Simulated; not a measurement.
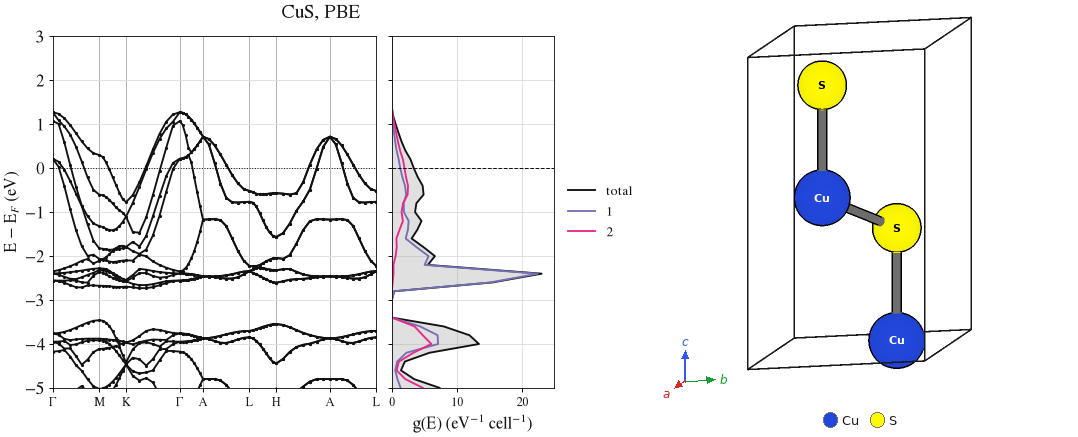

Band structure and density of states, beside the structure. Energies are counted from the Fermi level. The path runs straight from each named point to the next. The partial curves are projected on atomic shells.

System: CuS, space group P6_3mc, 4 atoms in the cell.

Computed with an electronic-structure code: DFT, PBE, all-electron LAPW, scalar-relativistic, no spin polarisation, 10×10×6 k mesh, Fermi-Dirac smearing of 0.03 eV.

### Assign each number in the legend. The candidates: Cu 3d, S 3p.

1 is Cu 3d; 2 is S 3p.

### Is there a gap at the Fermi level?

A metal: 5 bands cross the Fermi level along this path.

The run behind this (4 atoms in its input) needed 2.4 min of wall time on one thread (processor not recorded). The program was a development build.
